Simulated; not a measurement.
Mg (Fd-3m, No. 227): the geometry relaxed with the program, DFT, BLYP, plane waves (420 eV) with PAW, scalar-relativistic; the starting structure was generated, so it need not be a known form of this composition.

```cif
data_structure
_symmetry_space_group_name_H-M 'Fd-3m:1'
_symmetry_Int_Tables_number 227
_cell_length_a 7.1352
_cell_length_b 7.1352
_cell_length_c 7.1352
_cell_angle_alpha 90.000
_cell_angle_beta 90.000
_cell_angle_gamma 90.000
_cell_volume 363.26
loop_
_atom_site_label
_atom_site_type_symbol
_atom_site_symmetry_multiplicity
_atom_site_Wyckoff_symbol
_atom_site_fract_x
_atom_site_fract_y
_atom_site_fract_z
_atom_site_occupancy
Mg1 Mg 8 b 0.25000 0.25000 0.75000 1
```

### What will an integrated-DPC-like image along [111] show? Simulated as the projected potential of neutral atoms (B = 0.3 Å²) blurred by a 1.30 Å probe, the thin-sample limit of integrated differential phase contrast. Shot noise was added.

The columns repeat on a hexagonal net with a repeat of 2.91 Å (plane group p6mm). All columns are alike (Mg). The shortest distance between visible columns is 2.91 Å in projection. Along the beam the structure repeats every 12.36 Å (by the cell; the image doesn't show it).

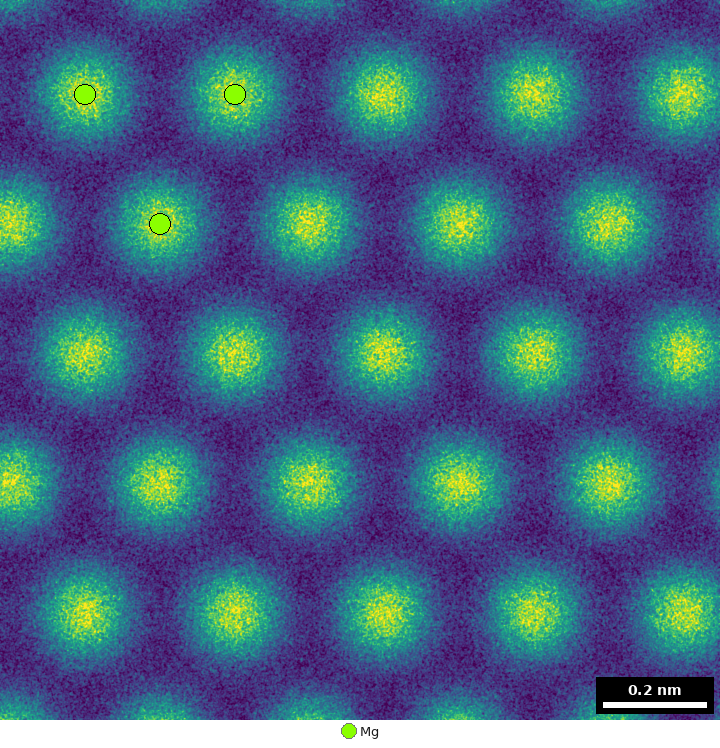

The simulated image, with the columns of the model marked in one corner.

Run time: the BLYP relaxation behind this (2 atoms in its input) took 8.5 s on 2 threads (processor not recorded). The program was a development build.
